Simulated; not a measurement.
Run report: YIr$_{2}$Si$_{2}$, geometry relaxation (part 1 of 2)

System: YIr$_{2}$Si$_{2}$ (5 atoms in the cell).
Method: DFT PBE, scalar-relativistic, plane waves, PAW, no spin polarisation.

It belongs to a series of runs on one base structure; here: volume × 1.020. Figures and captions count atoms from 1; the log counts them from 0 in places.

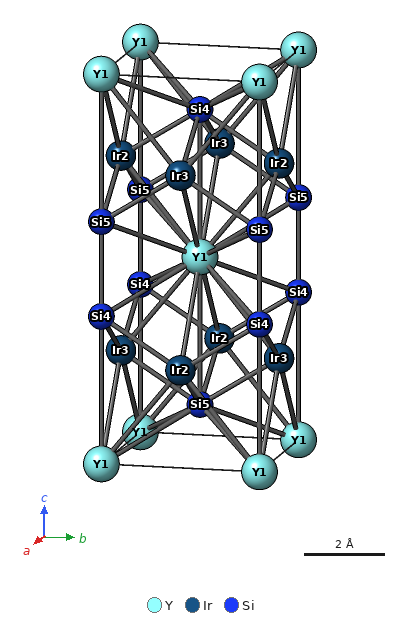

The input geometry (ball-and-stick view of the cell 2 times as large as that of the calculation, set on its symmetry axes, seen slightly off an axis; atoms are numbered from 1 in the order of the input). An atom can appear more than once, as a periodic image.

## Results in brief

```csv
quantity,value
outcome,converged
space group (tolerance 0.01 Å),I4/mmm (139)
electrons treated,53
free energy,−28996.3066 eV
Fermi energy,15.797 eV
gap on the k-point mesh,none (metallic)
pressure,−3.28 GPa
final volume,84.72 Å³
largest force (length of the vector) at the end,under 0.001 eV/Å
final cell,"a = 5.805 Å, b = 5.805 Å, c = 5.805 Å, α = 138.58°, β = 138.58°, γ = 60.01°"
hardware,"4 threads of Arm Neoverse V2, 24 GiB of memory available, shared host"
wall time,21 s (CPU time 81 s)
peak memory,0.58 GiB
```

## Remarks

Spin–orbit coupling is left out, which matters for Ir.

## Input file
```yaml
crystal:
  lattice:
    - [-2.0539264498, 2.0539264498, 5.0205280678]
    - [2.0539264498, -2.0539264498, 5.0205280678]
    - [2.0539264498, 2.0539264498, -5.0205280678]
  atoms:
    - { symbol: "Y", position: [0.0, 0.0, 0.0] }
    - { symbol: Ir, position: [0.75, 0.25, 0.5] }
    - { symbol: Ir, position: [0.25, 0.75, 0.5] }
    - { symbol: Si, position: [0.3784011143, 0.3784011143, 0.0] }
    - { symbol: Si, position: [0.6215988857, 0.6215988857, 0.0] }
basis:
  ecutwfc: 420
  ecutrho_ratio: 4
kpoints:
  mp_grid: { grid: [10, 10, 10] }
hamiltonian:
  xc: pbe
scf:
  occupations: { method: gaussian, width: 0.05 }
output:
  forces: true
  stress: true
  eigenvalues: true
relax:
  f_tol: 0.01
  max_steps: 40
  cell: { stress_tol: 0.1, fix: [volume] }
```

Launch command:
```bash
dft run input.yaml --threads 4 --pin off --max-ram 7168MiB --backend cpu --events-out ev --progress --plain --runs-dir out
```

## What the program printed
```
Engine: dft, aarch64-unknown-linux-gnu
Pseudopotentials: kind: paw
Pseudopotential: Y, paw, valence charge 11, recommended cutoff 420 eV (normal), Y.paw
Pseudopotential: Ir, paw, valence charge 17, recommended cutoff 420 eV (normal), Ir.paw
Pseudopotential: Si, paw, valence charge 4, recommended cutoff 420 eV (normal), Si.paw
Functional definition: PBE
  parameter kappa = 0.804
  parameter beta = 0.06672455060314922
  exchange = pbe_x(kappa = kappa, mu = beta*pi^2/3)
  correlation = pbe_c(beta = beta)
Crystal: 5 atoms, lattice volume = 84.719 Å³
Basis set: ecut = 420 eV, 1677 PW (Γ), exchange–correlation on 80×80×80 points (8 copies of the dense FFT grid, shifted against one another)
Bands: 32, of which v1, the nominal top of the filled ones, is band 27 counted from 1 (26 counted from 0)
Symmetry: 16 space group operations
Space group: I4/mmm (ITA 139), of the structure as read, at distance tolerance 4.4e-5 Å
k-points: 102 of 1000
Non-local potential: Y, projectors of the file, l = 0: 3, l = 1: 2, l = 2: 2, l = 3: 1
Non-local potential: Ir, projectors of the file, l = 0: 3, l = 1: 2, l = 2: 2, l = 3: 1
Non-local potential: Si, projectors of the file, l = 0: 2, l = 1: 2, l = 2: 2
PAW form: soft (Blöchl's): semilocal exchange-correlation on the pseudo side does not see the compensation charge
PAW one-centre angular grid: Y, 590 points (default); XC on 64 Gauss nodes
PAW one-centre angular grid: Ir, 590 points (default); XC on 64 Gauss nodes
PAW one-centre angular grid: Si, 110 points (default); XC on 64 Gauss nodes
Initial density: superposition of atomic densities (neutral atoms: chi_scale 0, normalization atom), corrected by the library's trained network
Initial wavefunctions: pseudopotential atomic-orbital guess
Functional: x = pbe(κ = 0.804, μ = 0.2195149727645171), c = pbe(β = 0.06672455060314922)
SCF iter   1: F=—  HF=-28996.303834 eV  |F-HF|=—  |Δ(HF+E_count)|=         —  Δρ=2.53e-3  dr2=4.00e-3  ethr=1.77e-3  ⟨swp⟩=5.9  Hψ=13145  notcnv=0
preconditioner: auto → Kerker (q_TF=auto, 2.523 Å⁻¹)  [metal: Δε(μ)=0.020 eV  Ē_g=9.775 eV  σ=0.050 eV  W_gap=0.22  n_scr=32 (ndim 8)  ℏωp=23.9 eV  f_vac=0.000  D(μ)=2.33/eV (n_scr^D=14)]
SCF iter   2: F=—  HF=-28996.305015 eV  |F-HF|=—  |Δ(HF+E_count)|=   1.18e-3  Δρ=1.38e-3  dr2=1.17e-3  ethr=7.55e-6  ⟨swp⟩=2.1  Hψ=5609  notcnv=0
SCF iter   3: F=—  HF=-28996.305102 eV  |F-HF|=—  |Δ(HF+E_count)|=   8.69e-5  Δρ=3.09e-4  dr2=1.39e-4  ethr=2.21e-6  ⟨swp⟩=2.4  Hψ=4576  notcnv=0
SCF iter   4: F=—  HF=-28996.305069 eV  |F-HF|=—  |Δ(HF+E_count)|=   3.35e-5  Δρ=9.72e-5  dr2=1.57e-5  ethr=2.63e-7  ⟨swp⟩=2.0  Hψ=4407  notcnv=0
SCF iter   5: F=—  HF=-28996.305065 eV  |F-HF|=—  |Δ(HF+E_count)|=   3.82e-6  Δρ=1.97e-5  dr2=6.49e-7  ethr=2.96e-8  ⟨swp⟩=2.0  Hψ=4574  notcnv=0
SCF iter   6: F=-28996.305065 eV  HF=-28996.305065 eV  |F-HF|=2.27e-8  |Δ(HF+E_count)|=   2.68e-8  Δρ=5.52e-6  dr2=3.54e-8  ethr=1.89e-10  ⟨swp⟩=7.5  Hψ=12788  notcnv=0
SCF 1 converged in 6 iterations: F = -28996.305065 eV  dr2 = 3.54e-8
  greatest PAW one-centre occupation: 1.000 electrons in one spin orbital (limit 2), on the Ir atom at site 2 (counted from 0), in its partial waves of l = 0
relax step   1: F+E_penalty+E_count = -28996.30506491 eV  Δ(F+E_penalty+E_count) = +0.000e0 eV  max|allowed force component| = 1.751e-1 eV/Å  Δτ_max = 0.0000 Å  P = -3.569 GPa  Ω = 84.719 Å³  fix = [volume]  reactions: volume -3.569 GPa  (6 SCF iters, dr2 threshold 1.00e-7 eV, accepted)
Initial density: handed on by an earlier stage of this run
Initial wavefunctions: those handed on with the density
iter 1 solved again at ethr=2.55e-7 eV; its pass at ethr=3.10e-3 eV (dr2=1.35e-4 eV) is discarded
SCF iter   1: F=—  HF=-28996.306356 eV  |F-HF|=—  |Δ(HF+E_count)|=         —  Δρ=4.02e-4  dr2=1.42e-4  ethr=2.55e-7  ⟨swp⟩=2.1  Hψ=14479  notcnv=0
preconditioner: auto → Kerker (q_TF=auto, 2.523 Å⁻¹)  [metal: Δε(μ)=0.017 eV  Ē_g=9.787 eV  σ=0.050 eV  W_gap=0.19  n_scr=32 (ndim 8)  ℏωp=23.9 eV  f_vac=0.000  D(μ)=2.24/eV (n_scr^D=14)]
SCF iter   2: F=—  HF=-28996.306328 eV  |F-HF|=—  |Δ(HF+E_count)|=   2.87e-5  Δρ=2.18e-4  dr2=4.74e-5  ethr=2.55e-7  ⟨swp⟩=1.1  Hψ=3272  notcnv=0
SCF iter   3: F=—  HF=-28996.306314 eV  |F-HF|=—  |Δ(HF+E_count)|=   1.36e-5  Δρ=3.13e-5  dr2=1.72e-6  ethr=8.95e-8  ⟨swp⟩=2.0  Hψ=4550  notcnv=0
iter 4 did not close the SCF: its close was put off for the readings that it lacked (scf_convergence_deferred on its scf_iter line)
SCF iter   4: F=-28996.306313 eV  HF=-28996.306313 eV  |F-HF|=2.44e-8  |Δ(HF+E_count)|=   4.46e-7  Δρ=9.41e-6  dr2=5.72e-8  ethr=3.25e-9  ⟨swp⟩=2.0  Hψ=4608  notcnv=0
iter 5 did not close the SCF: its close was put off for the readings that it lacked (scf_convergence_deferred on its scf_iter line)
SCF iter   5: F=-28996.306313 eV  HF=-28996.306313 eV  |F-HF|=5.75e-10  |Δ(HF+E_count)|=   7.17e-9  Δρ=2.34e-6  dr2=3.68e-9  ethr=1.08e-10  ⟨swp⟩=2.1  Hψ=5095  notcnv=0
SCF iter   6: F=-28996.306313 eV  HF=-28996.306313 eV  |F-HF|=1.53e-10  |Δ(HF+E_count)|=  1.82e-10  Δρ=4.96e-7  dr2=3.11e-10  ethr=6.94e-12  ⟨swp⟩=1.0  Hψ=8819  notcnv=0
SCF 2 converged in 6 iterations: F = -28996.306313 eV  dr2 = 3.11e-10
relax step   2: F+E_penalty+E_count = -28996.30631346 eV  Δ(F+E_penalty+E_count) = -1.249e-3 eV  max|allowed force component| = 2.781e-2 eV/Å  Δτ_max = 0.0066 Å  P = -3.358 GPa  Ω = 84.719 Å³  energy of the carried Pulay correction = +8.495e-17 eV  fix = [volume]  reactions: volume -3.358 GPa  (6 SCF iters, dr2 threshold 5.00e-7 eV, accepted)
iter 1 solved again at ethr=1.69e-7 eV; its pass at ethr=3.10e-3 eV (dr2=8.98e-5 eV) is discarded
SCF iter   1: F=—  HF=-28996.306541 eV  |F-HF|=—  |Δ(HF+E_count)|=         —  Δρ=3.21e-4  dr2=1.16e-4  ethr=1.69e-7  ⟨swp⟩=3.1  Hψ=16251  notcnv=0
preconditioner: auto → Kerker (q_TF=auto, 2.523 Å⁻¹)  [metal: Δε(μ)=0.012 eV  Ē_g=9.791 eV  σ=0.050 eV  W_gap=0.13  n_scr=32 (ndim 8)  ℏωp=23.9 eV  f_vac=0.000  D(μ)=2.26/eV (n_scr^D=14)]
SCF iter   2: F=—  HF=-28996.306518 eV  |F-HF|=—  |Δ(HF+E_count)|=   2.29e-5  Δρ=1.84e-4  dr2=4.27e-5  ethr=1.69e-7  ⟨swp⟩=1.0  Hψ=3269  notcnv=0
SCF iter   3: F=—  HF=-28996.306505 eV  |F-HF|=—  |Δ(HF+E_count)|=   1.35e-5  Δρ=2.21e-5  dr2=1.12e-6  ethr=8.05e-8  ⟨swp⟩=2.0  Hψ=4649  notcnv=0
iter 4 did not close the SCF: its close was put off for the readings that it lacked (scf_convergence_deferred on its scf_iter line)
SCF iter   4: F=-28996.306504 eV  HF=-28996.306505 eV  |F-HF|=2.88e-8  |Δ(HF+E_count)|=   2.92e-7  Δρ=6.65e-6  dr2=5.21e-8  ethr=2.11e-9  ⟨swp⟩=2.0  Hψ=4640  notcnv=0
iter 5 did not close the SCF: its close was put off for the readings that it lacked (scf_convergence_deferred on its scf_iter line)
SCF iter   5: F=-28996.306505 eV  HF=-28996.306505 eV  |F-HF|=3.73e-9  |Δ(HF+E_count)|=   7.05e-9  Δρ=1.61e-6  dr2=5.27e-9  ethr=9.82e-11  ⟨swp⟩=2.0  Hψ=4671  notcnv=0
SCF iter   6: F=-28996.306505 eV  HF=-28996.306505 eV  |F-HF|=2.00e-10  |Δ(HF+E_count)|=   1.13e-9  Δρ=3.70e-7  dr2=2.94e-10  ethr=9.94e-12  ⟨swp⟩=1.8  Hψ=8318  notcnv=0
SCF 3 converged in 6 iterations: F = -28996.306505 eV  dr2 = 2.94e-10
relax step   3: F+E_penalty+E_count = -28996.30650451 eV  Δ(F+E_penalty+E_count) = -1.911e-4 eV  max|allowed force component| = 3.316e-3 eV/Å  Δτ_max = 0.0017 Å  P = -3.253 GPa  Ω = 84.719 Å³  energy of the carried Pulay correction = +1.416e-17 eV  fix = [volume]  reactions: volume -3.253 GPa  (6 SCF iters, dr2 threshold 2.80e-7 eV, accepted)
iter 1 solved again at ethr=1.55e-8 eV; its pass at ethr=3.10e-3 eV (dr2=8.23e-6 eV) is discarded
SCF iter   1: F=—  HF=-28996.306578 eV  |F-HF|=—  |Δ(HF+E_count)|=         —  Δρ=1.09e-4  dr2=1.13e-5  ethr=1.55e-8  ⟨swp⟩=3.1  Hψ=16892  notcnv=0
preconditioner: auto → Kerker (q_TF=auto, 2.523 Å⁻¹)  [metal: Δε(μ)=0.014 eV  Ē_g=9.789 eV  σ=0.050 eV  W_gap=0.15  n_scr=32 (ndim 8)  ℏωp=23.9 eV  f_vac=0.000  D(μ)=2.25/eV (n_scr^D=14)]
SCF iter   2: F=—  HF=-28996.306574 eV  |F-HF|=—  |Δ(HF+E_count)|=   4.02e-6  Δρ=6.16e-5  dr2=4.21e-6  ethr=1.55e-8  ⟨swp⟩=1.0  Hψ=3265  notcnv=0
iter 3 did not close the SCF: its close was put off for the readings that it lacked (scf_convergence_deferred on its scf_iter line)
SCF iter   3: F=-28996.306573 eV  HF=-28996.306573 eV  |F-HF|=6.58e-8  |Δ(HF+E_count)|=   1.33e-6  Δρ=7.29e-6  dr2=8.66e-8  ethr=7.95e-9  ⟨swp⟩=2.1  Hψ=4667  notcnv=0
iter 4 did not close the SCF: its close was put off for the readings that it lacked (scf_convergence_deferred on its scf_iter line)
SCF iter   4: F=-28996.306573 eV  HF=-28996.306573 eV  |F-HF|=2.51e-9  |Δ(HF+E_count)|=   2.32e-8  Δρ=1.67e-6  dr2=4.04e-9  ethr=1.63e-10  ⟨swp⟩=2.0  Hψ=4656  notcnv=0
iter 5 did not close the SCF: its close was put off for the readings that it lacked (scf_convergence_deferred on its scf_iter line)
SCF iter   5: F=-28996.306573 eV  HF=-28996.306573 eV  |F-HF|=3.89e-10  |Δ(HF+E_count)|=  7.24e-10  Δρ=4.94e-7  dr2=5.33e-10  ethr=7.63e-12  ⟨swp⟩=2.0  Hψ=4690  notcnv=0
SCF iter   6: F=-28996.306573 eV  HF=-28996.306573 eV  |F-HF|=7.28e-12  |Δ(HF+E_count)|=  1.16e-10  Δρ=1.01e-7  dr2=1.90e-11  ethr=1.01e-12  ⟨swp⟩=1.0  Hψ=8117  notcnv=0
SCF 4 converged in 6 iterations: F = -28996.306573 eV  dr2 = 1.90e-11
relax step   4: F+E_penalty+E_count = -28996.30657310 eV  Δ(F+E_penalty+E_count) = -6.859e-5 eV  max|allowed force component| = 1.773e-4 eV/Å  Δτ_max = 0.0002 Å  P = -3.278 GPa  Ω = 84.719 Å³  energy of the carried Pulay correction = -1.062e-17 eV  fix = [volume]  reactions: volume -3.278 GPa  (6 SCF iters, dr2 threshold 8.68e-8 eV, accepted)
Initial wavefunctions: pseudopotential atomic-orbital guess (no wavefunctions were taken with the density)
iter 1 solved again at ethr=1.17e-7 eV; its pass at ethr=3.10e-3 eV (dr2=6.18e-5 eV) is discarded
```
